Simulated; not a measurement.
# Dielectric response of LiH (110) films, part 2 of 5

How well do thin rocksalt LiH (110) films screen a perpendicular field?

Plane-wave DFT, PBE, built-in PAW (set soft_1); PAW set soft_1 (the session's first sound run).

So far: Set-up; Relaxing the film, 10 atoms, units 5.

## Step 2: Relaxing the film, 10 atoms, units 5 (continued)

Running mean over 1.442 Å of the planar mean; the ramp of the sawtooth is left out. The electron's electrostatic potential energy less the highest filled level by z:

```
z (Å)  electron's electrostatic potential energy less the highest filled level (eV)
    3                                                                          4.19
    4                                                                          4.19
    5                                                                          4.19
    6                                                                          4.19
    7                                                                          4.12
    8                                                                          3.31
    9                                                                        -0.308
   10                                                                         -1.41
   11                                                                        -0.529
   12                                                                        -0.566
   13                                                                        -0.627
   14                                                                         -1.51
   15                                                                         0.304
   16                                                                          3.71
   17                                                                          4.15
   18                                                                          4.19
   19                                                                          4.19
   20                                                                          4.19
```

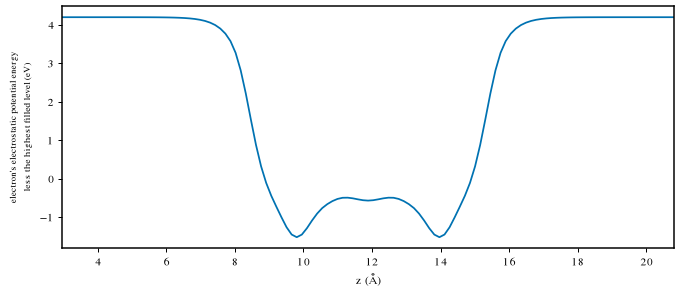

Electron's electrostatic potential energy less the highest filled level against z.

The relaxation took 5 steps and lowered the energy by 0.13 eV; the largest force on the free atoms ends at 8.1e-4 eV/Å.

The gap is 2.97 eV, with the valence edge 4.19 eV and the conduction edge 1.22 eV under the upper vacuum level.

## Step 3: The relaxed film, single point, 10 atoms, units 5

The film was relaxed beforehand; a single point on the relaxed positions gives its levels and potential.

input.yaml reads:

```yaml
crystal:
  lattice:
    - [2.88499567, 0.0, 0.0]
    - [0.0, 4.08, 0.0]
    - [0.0, 0.0, 23.7699913345]
  atoms:
    - { symbol: Li, position: [0.5, 0.5, 0.387452728] }
    - { symbol: H, position: [0.5, 0.0, 0.3828722365] }
    - { symbol: Li, position: [0.0, 0.0, 0.4370396757] }
    - { symbol: H, position: [0.0, 0.5, 0.439094624] }
    - { symbol: Li, position: [0.5, 0.5, 0.5000000003] }
    - { symbol: H, position: [0.5, 0.0, 0.5000000043] }
    - { symbol: Li, position: [0.0, 0.0, 0.5629603153] }
    - { symbol: H, position: [0.0, 0.5, 0.5609053716] }
    - { symbol: Li, position: [0.5, 0.5, 0.6125472738] }
    - { symbol: H, position: [0.5, 0.0, 0.6171277705] }
kpoints:
  mp_grid: { grid: [10, 6, 1] }
hamiltonian:
  xc: pbe
  pseudopotentials: { kind: paw, paw: { folder: soft_1 } }
scf:
  occupations: { method: fixed }
  convergence: { dr2_threshold: 1.0e-09 }
efield:
  axis: 3
  dipole_correction: true
  ramp_position: 0.97
  ramp_width: 0.06
output:
  eigenvalues: true
  write_potential: true
  write_density: true
  volumetric_format: npy
```

Launch:

```console
$ dft run input.yaml --threads 4 --pin off --max-ram 8192MiB --backend cpu --events-out ev --progress --plain --runs-dir out
```

Numbers of over 12 decimals in the logs are rounded to 6 here.

The program printed:

```text
[...]
Crystal: 10 atoms, lattice volume = 279.791 Å³
Basis set: ecut = 420 eV, 5463 PW (Γ)
Bands: 20, of which v1, the nominal top of the filled ones, is band 10 counted from 1 (9 counted from 0)
Symmetry: 4 space group operations
k-points: 24 of 60
[...]
SCF iter   1: F=—  HF=-1108.710667 eV  |F-HF|=—  |Δ(HF+E_count)|=         —  Δρ=3.94e-2  dr2=6.88e0  ethr=3.10e-3  p=0.000 e·Å  D=2.62e-13 V/Å  ΔV_dip=-0.00 eV  dr2_dipole=1.68e-8  V_vac-E_F(+/−)=10.72/10.72 eV  ⟨swp⟩=5.3  Hψ=2319  notcnv=0  defer=174
[...]
SCF iter  10: F=-1105.890743 eV  HF=-1105.890743 eV  |F-HF|=9.32e-12  |Δ(HF+E_count)|=   3.65e-9  Δρ=6.63e-8  dr2=2.85e-11  ethr=5.00e-12  p=-0.000 e·Å  D=-6.05e-7 V/Å  ΔV_dip=0.00 eV  dr2_dipole=4.21e-12  V_vac-E_F(+/−)=4.19/4.19 eV  ⟨swp⟩=14.6  Hψ=3133  notcnv=0
SCF 1 converged in 10 iterations: F = -1105.890743 eV  dr2 = 2.85e-11
[...]
WARN: The output density's exchange-correlation potential varies sharply where the density is thin. Do not read a vacuum level from v_tot or v_xc, or from such a field of the output density. On a cell that repeats whose density bears no net charge and no dipole along the vacuum's axis use v_es (v_loc + v_h of the components); under efield.dipole_correction with no amplitude use v_es + v_field, which holds any externa [...]
SCF converged after 10 iterations
Free energy (F): -1105.890743 eV
[...]
Internal energy: -1105.890743 eV  (E = F + TS)
E sigma→0 (E₀):  -1105.890743 eV
Fermi energy:    -2.657974 eV
Dipole field:    D = 0.000002 V/Å  (p = 0.000003 e·Å, saw-weighted, corrected)
Work function:   Φ+ = 4.1938 eV   Φ− = 4.1938 eV
[...]
--- Band table (eV; the first three rows and the last of 24) ---
  k-point 0: bands = [... 6 lower, -6.9194, -5.1108, -3.9089, -3.2048, 0.3601, 0.6948, 0.7147, 1.6769, ... 6 higher]
  k-point 1: bands = [... 6 lower, -6.8026, -5.0783, -4.1901, -4.0379, 0.3985, 0.5195, 1.6891, 1.9429, ... 6 higher]
  k-point 2: bands = [... 6 lower, -6.4721, -5.4144, -4.9455, -4.8498, 0.4633, 0.6021, 2.3223, 2.6437, ... 6 higher]
  k-point 23: bands = [... 6 lower, -4.9625, -4.5325, -3.8038, -2.8217, 1.7641, 1.9651, 2.0000, 2.1093, ... 6 higher]
```

Wall time 3.8 s (4 threads of Arm Neoverse V2, shared host); peak memory 0.51 GiB.

This step gave:

```yaml
dipole_along_the_normal: 2.67e-6 e·Å
```

Running mean over 1.442 Å of the planar mean; the ramp of the sawtooth is left out. Table of electron's electrostatic potential energy less the highest filled level by z:

```csv
z (Å),electron's electrostatic potential energy less the highest filled level (eV)
3,4.19
4,4.19
5,4.19
6,4.19
7,4.12
8,3.31
9,-0.308
10,-1.41
11,-0.529
12,-0.566
13,-0.627
14,-1.51
15,0.304
16,3.71
17,4.15
18,4.19
19,4.19
20,4.19
```

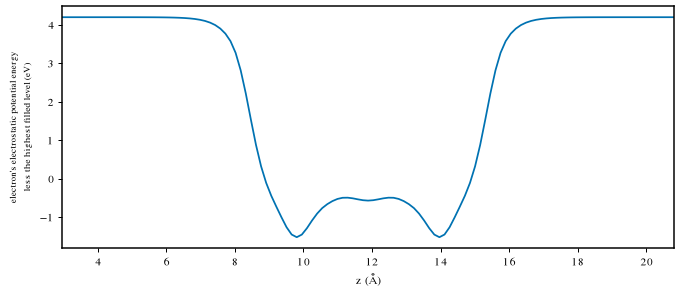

Electron's electrostatic potential energy less the highest filled level, plotted against z.

The gap is 2.97 eV, with the valence edge 4.19 eV and the conduction edge 1.22 eV under the upper vacuum level.

## Step 4: Single point, 10 atoms, units 5, field 0.05 V/Å

A sawtooth potential applies the field, turning back in the middle of the vacuum. With the dipole correction the typed value is the field outside the slab. The induced dipole is small, so the SCF threshold is tight.

input.yaml: that of step 3 with these lines changed.

```diff
@@ -23,3 +23,3 @@
   occupations: { method: fixed }
-  convergence: { dr2_threshold: 1.0e-09 }
+  convergence: { dr2_threshold: 1.0e-10 }
 efield:
@@ -29,4 +29,4 @@
   ramp_width: 0.06
+  amplitude: 0.05
 output:
-  eigenvalues: true
   write_potential: true
```

The program printed:

```text
[...]
Crystal: 10 atoms, lattice volume = 279.791 Å³
Basis set: ecut = 420 eV, 5463 PW (Γ)
Bands: 20, of which v1, the nominal top of the filled ones, is band 10 counted from 1 (9 counted from 0)
Symmetry: 4 space group operations
k-points: 24 of 60
[...]
SCF iter   1: F=—  HF=-1108.711045 eV  |F-HF|=—  |Δ(HF+E_count)|=         —  Δρ=3.95e-2  dr2=6.88e0  ethr=3.10e-3  p=0.027 e·Å  D=1.76e-2 V/Å  ΔV_dip=-0.42 eV  dr2_dipole=1.95e-4  V_vac-E_F(+/−)=11.04/10.37 eV  ⟨swp⟩=5.2  Hψ=2316  notcnv=0  defer=174
[...]
SCF iter  11: F=-1105.891241 eV  HF=-1105.891241 eV  |F-HF|=3.02e-11  |Δ(HF+E_count)|=  2.20e-10  Δρ=7.27e-8  dr2=1.63e-11  ethr=1.00e-12  p=0.020 e·Å  D=1.29e-2 V/Å  ΔV_dip=-0.31 eV  dr2_dipole=7.44e-14  V_vac-E_F(+/−)=4.57/3.79 eV  ⟨swp⟩=13.0  Hψ=3443  notcnv=0
SCF 1 converged in 11 iterations: F = -1105.891241 eV  dr2 = 1.63e-11
[...]
SCF converged after 11 iterations
[...]
Free energy (F): -1105.891241 eV
[...]
Internal energy: -1105.891241 eV  (E = F + TS)
E sigma→0 (E₀):  -1105.891241 eV
Fermi energy:    -2.657684 eV
Dipole field:    D = 0.012880 V/Å  (p = 0.019915 e·Å, saw-weighted, corrected)
Work function:   not extracted (applied field tilts the vacuum); planar V_es + V_field profile in the machine report
[...]
--- Band table (eV; the first three rows and the last of 24) ---
  k-point 0: bands = [... 6 lower, -6.9195, -5.1114, -3.9093, -3.2044, 0.3596, 0.5873, 0.8159, 1.6372, ... 6 higher]
  k-point 1: bands = [... 6 lower, -6.8027, -5.0789, -4.1927, -4.0351, 0.3596, 0.5540, 1.6182, 1.9374, ... 6 higher]
  k-point 2: bands = [... 6 lower, -6.4722, -5.4148, -4.9539, -4.8415, 0.4373, 0.6264, 2.2464, 2.6699, ... 6 higher]
  k-point 23: bands = [... 6 lower, -4.9630, -4.5324, -3.8044, -2.8212, 1.7626, 1.9661, 1.9997, 2.1086, ... 6 higher]
```

Wall time 4.2 s (4 threads); peak memory 0.49 GiB.

This step gave:

```yaml
gap_on_the_k_mesh: 2.969 eV
dipole_along_the_normal: 0.01991 e·Å
```

The dipole is 0.0199 e·Å, and the gap on the mesh 2.969 eV.

## Step 5: Single point, 10 atoms, units 5, field -0.05 V/Å

input.yaml: that of step 4 with these lines changed.

```diff
@@ -29,3 +29,3 @@
   ramp_width: 0.06
-  amplitude: 0.05
+  amplitude: -0.05
 output:
```

The program printed:

```text
[...]
Crystal: 10 atoms, lattice volume = 279.791 Å³
Basis set: ecut = 420 eV, 5463 PW (Γ)
Bands: 20, of which v1, the nominal top of the filled ones, is band 10 counted from 1 (9 counted from 0)
Symmetry: 4 space group operations
k-points: 24 of 60
[...]
k-point 0: bands = [... 6 lower, -6.9195, -5.1114, -3.9093, -3.2044, 0.3596, 0.5873, 0.8159, 1.6372, ... 6 higher]
  k-point 1: bands = [... 6 lower, -6.8027, -5.0789, -4.1927, -4.0351, 0.3596, 0.5540, 1.6182, 1.9374, ... 6 higher]
  k-point 2: bands = [... 6 lower, -6.4722, -5.4148, -4.9539, -4.8415, 0.4373, 0.6264, 2.2464, 2.6699, ... 6 higher]
  k-point 23: bands = [... 6 lower, -4.9630, -4.5324, -3.8044, -2.8212, 1.7626, 1.9661, 1.9997, 2.1086, ... 6 higher]
[key lines of the parts left out:]
SCF converged after 11 iterations
Free energy (F): -1105.891241 eV
Fermi energy:    -2.657685 eV
Dipole field:    D = -0.012880 V/Å  (p = -0.019915 e·Å, saw-weighted, corrected)
```

Elapsed: 4 s, on 4 threads; peak memory 0.48 GiB; 15 s of CPU time.

The dipole is -0.0199 e·Å, and the gap on the mesh 2.969 eV.

## Step 6: Response with the atoms held, 10 atoms, units 5

This step: plane-wave DFT, PBE, built-in PAW (set soft_1); response to a field along the normal, atoms held; PAW set soft_1.

The two fields give this film's response with the atoms held: the electronic part.

This step gave:

| Item | Value |
| --- | --- |
| equivalent conductor thickness p/(ε₀AE) | 6.123 Å |
| distance between the outer atoms | 5.568 Å |
| thickness | 7.213 Å |

Local field over the applied field, running mean. From the potentials at -0.05 and 0.05 V/Å; running mean over 1.442 Å, taken twice. Table of local field over applied field by z:

| z (Å) | local field over applied field |
| --- | --- |
| 6 | 0.981 |
| 8 | 0.621 |
| 10 | 0.211 |
| 12 | 0.236 |
| 14 | 0.206 |
| 16 | 0.703 |
| 18 | 0.988 |

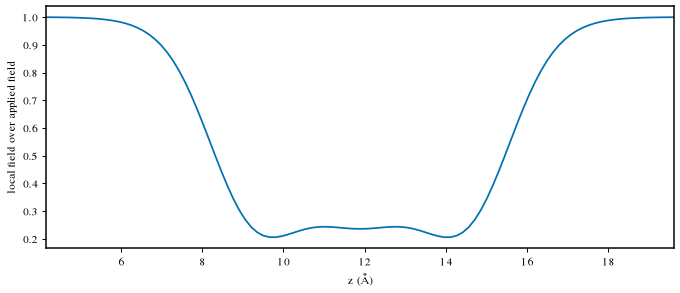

Local field over applied field, plotted against z.

The induced electron density oscillates, so the rows of the table below give means over windows of 1 Å about each position, cut where the curve ends. Its maxima inside the range that stand out by 2 % of the span (Å: e/Å³ per V/Å): 8.5: 0.00311, 10.3: -1.2e-4, 11.6: 9.1e-4, 13.2: 6.7e-4, 14.1: 8.3e-4. Its minima: 9.7: -8.3e-4, 10.5: -6.8e-4, 12.2: -9.1e-4, 13.5: 1.2e-4, 15.3: -0.00311.

Electrons, planar mean, per unit field. Induced electron density against z; means over each step:

```
z (Å)  induced electron density (e/Å³ per V/Å)
    5                                   1.8e-5
    6                                   1.3e-4
    7                                   7.3e-4
    8                                  0.00242
    9                                  0.00137
   10                                  -4.7e-4
   11                                   5.0e-5
   12                                  -1.8e-4
   13                                   2.2e-4
   14                                   4.8e-4
   15                                 -0.00217
   16                                 -0.00200
   17                                  -5.0e-4
   18                                  -8.4e-5
   19                                  -1.1e-5
```

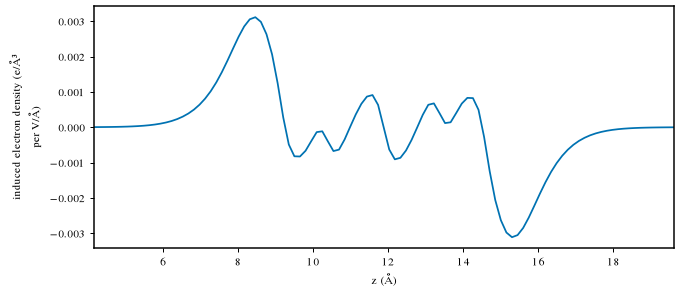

Induced electron density against z.

By hand: between -0.05 and 0.05 V/Å the dipole changes by 0.03983 e·Å, a slope of 0.3983 e·Å²/V. A perfect conductor of thickness t has p = ε₀AEt, so t = 180.95 × 0.3983 / 11.771 = 6.12 Å (e/ε₀ = 180.95 V·Å, A in Å²).

The induced dipole is that of a conductor 6.12 Å thick.

## Step 7: Relaxing in the field, 10 atoms, field 0.05 V/Å

This step: plane-wave DFT, PBE, built-in PAW (set soft_1); PAW set soft_1.

Now the atoms may follow the field. A weak field makes forces of meV/Å to tens of meV/Å, so the force tolerance is set well below the usual one.

input.yaml: that of step 5 with these lines changed.

```diff
@@ -29,3 +29,6 @@
   ramp_width: 0.06
-  amplitude: -0.05
+  amplitude: 0.05
+relax:
+  f_tol: 0.0006
+  max_steps: 70
 output:
```

The program printed:

```text
[...]
Crystal: 10 atoms, lattice volume = 279.791 Å³
Basis set: ecut = 420 eV, 5463 PW (Γ), exchange–correlation on 40×60×320 points (8 copies of the dense FFT grid, shifted against one another)
Bands: 20, of which v1, the nominal top of the filled ones, is band 10 counted from 1 (9 counted from 0)
Symmetry: 4 space group operations
k-points: 24 of 60
[...]
SCF iter   1: F=—  HF=-1108.711055 eV  |F-HF|=—  |Δ(HF+E_count)|=         —  Δρ=3.95e-2  dr2=6.88e0  ethr=3.10e-3  p=0.027 e·Å  D=1.76e-2 V/Å  ΔV_dip=-0.42 eV  dr2_dipole=1.95e-4  V_vac-E_F(+/−)=11.04/10.37 eV  ⟨swp⟩=5.2  Hψ=2316  notcnv=0  defer=174
[...]
SCF iter  11: F=-1105.891302 eV  HF=-1105.891302 eV  |F-HF|=2.41e-11  |Δ(HF+E_count)|=  1.75e-10  Δρ=7.24e-8  dr2=1.73e-11  ethr=1.00e-12  p=0.020 e·Å  D=1.29e-2 V/Å  ΔV_dip=-0.31 eV  dr2_dipole=1.16e-13  V_vac-E_F(+/−)=4.57/3.79 eV  ⟨swp⟩=5.0  Hψ=1932  notcnv=0
SCF 1 converged in 11 iterations: F = -1105.891302 eV  dr2 = 1.73e-11
[...]
relax step   1: F+E_penalty+E_count = -1105.89130231 eV  Δ(F+E_penalty+E_count) = +0.000e0 eV  max|allowed force component| = 1.477e-2 eV/Å  Δτ_max = 0.0000 Å  (11 SCF iters, accepted)
[...]
SCF iter   7: F=-1105.891068 eV  HF=-1105.891068 eV  |F-HF|=3.32e-10  |Δ(HF+E_count)|=   3.10e-9  Δρ=2.04e-7  dr2=4.32e-11  ethr=1.00e-12  p=0.032 e·Å  D=2.10e-2 V/Å  ΔV_dip=-0.50 eV  dr2_dipole=3.77e-13  V_vac-E_F(+/−)=4.47/3.88 eV  ⟨swp⟩=7.0  Hψ=1714  notcnv=0
SCF 2 converged in 7 iterations: F = -1105.891068 eV  dr2 = 4.32e-11
relax step   2: F+E_penalty+E_count = -1105.89106821 eV  Δ(F+E_penalty+E_count) = +2.341e-4 eV  max|allowed force component| = 2.186e-2 eV/Å  Δτ_max = 0.0104 Å  (7 SCF iters, rejected (line search))
SCF iter   1: F=—  HF=-1105.891561 eV  |F-HF|=—  |Δ(HF+E_count)|=         —  Δρ=2.89e-4  dr2=4.17e-4  ethr=2.76e-5  p=0.032 e·Å  D=2.10e-2 V/Å  ΔV_dip=-0.50 eV  dr2_dipole=1.56e-4  V_vac-E_F(+/−)=4.47/3.88 eV  ⟨swp⟩=2.5  Hψ=1026  notcnv=0  defer=188
[...]
SCF iter   7: F=-1105.891430 eV  HF=-1105.891430 eV  |F-HF|=2.08e-10  |Δ(HF+E_count)|=   1.05e-9  Δρ=1.57e-7  dr2=2.52e-11  ethr=1.00e-12  p=0.025 e·Å  D=1.61e-2 V/Å  ΔV_dip=-0.38 eV  dr2_dipole=5.13e-14  V_vac-E_F(+/−)=4.53/3.83 eV  ⟨swp⟩=6.7  Hψ=1620  notcnv=0
SCF 3 converged in 7 iterations: F = -1105.891430 eV  dr2 = 2.52e-11
relax step   3: F+E_penalty+E_count = -1105.89142983 eV  Δ(F+E_penalty+E_count) = -1.275e-4 eV  max|allowed force component| = 1.045e-3 eV/Å  Δτ_max = 0.0034 Å  (7 SCF iters, accepted)
[...]
relax step   4: F+E_penalty+E_count = -1105.89132359 eV  Δ(F+E_penalty+E_count) = +1.062e-4 eV  max|allowed force component| = 1.482e-2 eV/Å  Δτ_max = 0.0043 Å  (7 SCF iters, rejected (line search))
SCF iter   1: F=—  HF=-1105.891464 eV  |F-HF|=—  |Δ(HF+E_count)|=         —  Δρ=1.59e-4  dr2=1.18e-4  ethr=5.87e-6  p=0.028 e·Å  D=1.79e-2 V/Å  ΔV_dip=-0.43 eV  dr2_dipole=2.05e-5  V_vac-E_F(+/−)=4.51/3.85 eV  ⟨swp⟩=2.0  Hψ=969  notcnv=0  defer=192
[...]
SCF iter   7: F=-1105.891431 eV  HF=-1105.891431 eV  |F-HF|=1.61e-11  |Δ(HF+E_count)|=  6.16e-10  Δρ=6.28e-8  dr2=7.15e-12  ethr=1.00e-12  p=0.025 e·Å  D=1.62e-2 V/Å  ΔV_dip=-0.38 eV  dr2_dipole=2.40e-13  V_vac-E_F(+/−)=4.53/3.83 eV  ⟨swp⟩=6.0  Hψ=1538  notcnv=0
SCF 5 converged in 7 iterations: F = -1105.891431 eV  dr2 = 7.15e-12
relax step   5: F+E_penalty+E_count = -1105.89143053 eV  Δ(F+E_penalty+E_count) = -7.072e-7 eV  max|allowed force component| = 8.879e-5 eV/Å  Δτ_max = 0.0004 Å  (7 SCF iters, accepted)
NSCF: frozen V_eff on 24 k-points
[...]
SCF converged after 7 iterations
[...]
Free energy (F): -1105.891431 eV
[...]
Internal energy: -1105.891431 eV  (E = F + TS)
E sigma→0 (E₀):  -1105.891431 eV
Fermi energy:    -2.658205 eV
Dipole field:    D = 0.016189 V/Å  (p = 0.025032 e·Å, saw-weighted, corrected)
Work function:   not extracted (applied field tilts the vacuum); planar V_es + V_field profile in the machine report
[...]
--- Forces (eV/Å), atoms counted from 1 ---
  atom   1  Li     0.00000000     0.00000000     0.00002170
  atom   2  H      0.00000000     0.00000000     0.00004343
  atom   3  Li     0.00000000     0.00000000    -0.00005430
  atom   4  H      0.00000000     0.00000000    -0.00005185
  atom   5  Li     0.00000000     0.00000000     0.00004959
  atom   6  H      0.00000000     0.00000000     0.00002992
  atom   7  Li     0.00000000     0.00000000    -0.00008872
  atom   8  H      0.00000000     0.00000000    -0.00007962
  atom   9  Li     0.00000000     0.00000000     0.00006368
  atom  10  H      0.00000000     0.00000000     0.00006683
  max |Σ_I F_I| component: 6.54e-7 eV/Å
--- Band table (eV; the first three rows and the last of 24) ---
  k-point 0: bands = [... 6 lower, -6.9191, -5.1111, -3.9090, -3.2045, 0.3606, 0.6272, 0.7759, 1.6585, ... 6 higher]
  k-point 1: bands = [... 6 lower, -6.8024, -5.0786, -4.1904, -4.0372, 0.3834, 0.5314, 1.6390, 1.9323, ... 6 higher]
  k-point 2: bands = [... 6 lower, -6.4719, -5.4141, -4.9466, -4.8488, 0.4549, 0.6092, 2.2689, 2.6569, ... 6 higher]
  k-point 23: bands = [... 6 lower, -4.9619, -4.5318, -3.8035, -2.8218, 1.7642, 1.9653, 2.0002, 2.1090, ... 6 higher]
--- Relaxed structure (5 steps of the walk, 3 accepted, 0 SCFs on fresh bases) ---
  F+E_penalty+E_count = -1105.89143053 eV   max|allowed force component| = 8.879e-5 eV/Å
  atoms:
    - { symbol: Li, position: [0.5, 0.5, 0.387558] }
    - { symbol: H, position: [0.5, 0.0, 0.382719] }
    - { symbol: Li, position: [0.0, 0.0, 0.437063] }
    - { symbol: H, position: [0.0, 0.5, 0.439085] }
    - { symbol: Li, position: [0.5, 0.5, 0.500108] }
    - { symbol: H, position: [0.5, 0.0, 0.499885] }
    - { symbol: Li, position: [0.0, 0.0, 0.562991] }
    - { symbol: H, position: [0.0, 0.5, 0.560902] }
    - { symbol: Li, position: [0.5, 0.5, 0.612686] }
    - { symbol: H, position: [0.5, 0.0, 0.617002] }
```

The job ended after 9.7 s (4 threads; peak memory 0.45 GiB).

Hardly anything moved in the relaxation; the energy changed by under 0.2 meV an atom.

Numbers from this step:

```yaml
gap_on_the_k_mesh: 2.970 eV
dipole_along_the_normal: 0.02503 e·Å
```

The relaxation took 5 steps and lowered the energy by 1.3e-4 eV; the largest force on the free atoms ends at 8.9e-5 eV/Å.

The dipole is 0.0250 e·Å, and the gap on the mesh 2.970 eV.

## Step 8: Relaxing in the field, 10 atoms, field -0.05 V/Å

The opposite sign, again from the field-free geometry; the difference of the two cancels what relaxes without a field.

input.yaml: that of step 7 with these lines changed.

```diff
@@ -29,3 +29,3 @@
   ramp_width: 0.06
-  amplitude: 0.05
+  amplitude: -0.05
 relax:
```

The program printed:

```text
[...]
Crystal: 10 atoms, lattice volume = 279.791 Å³
Basis set: ecut = 420 eV, 5463 PW (Γ), exchange–correlation on 40×60×320 points (8 copies of the dense FFT grid, shifted against one another)
Bands: 20, of which v1, the nominal top of the filled ones, is band 10 counted from 1 (9 counted from 0)
Symmetry: 4 space group operations
k-points: 24 of 60
[...]
- { symbol: H, position: [0.5, 0.0, 0.382998] }
    - { symbol: Li, position: [0.0, 0.0, 0.437010] }
    - { symbol: H, position: [0.0, 0.5, 0.439099] }
    - { symbol: Li, position: [0.5, 0.5, 0.499890] }
    - { symbol: H, position: [0.5, 0.0, 0.500115] }
    - { symbol: Li, position: [0.0, 0.0, 0.562938] }
    - { symbol: H, position: [0.0, 0.5, 0.560916] }
    - { symbol: Li, position: [0.5, 0.5, 0.612441] }
    - { symbol: H, position: [0.5, 0.0, 0.617280] }
[key lines of the parts left out:]
SCF converged after 7 iterations
Free energy (F): -1105.891431 eV
Fermi energy:    -2.658210 eV
Dipole field:    D = -0.016193 V/Å  (p = -0.025039 e·Å, saw-weighted, corrected)
```

The job ended after 11 s (4 threads; peak memory 0.44 GiB).

Hardly anything moved in the relaxation; the energy changed by under 0.2 meV an atom.

The relaxation took 5 steps and lowered the energy by 1.3e-4 eV; the largest force on the free atoms ends at 8.7e-5 eV/Å.

The dipole is -0.0250 e·Å, and the gap on the mesh 2.970 eV.

(Part 2 of 5 ends here.)

[Logs are printed without paths, hosts, clocks, repeated set-up lines and the standing remarks that a program may print on its own settings, such as how far it seeks lower states.]

[Hosts, paths, dates, database ids (printed as entryN), source tags and the programs' standing remarks are cut or masked in the printed files.]

[Maps of the electrostatic potential energy from the program leave out the sawtooth potential of an applied field or a dipole correction, so their vacuum need not be flat; planar profiles and work functions include it.]
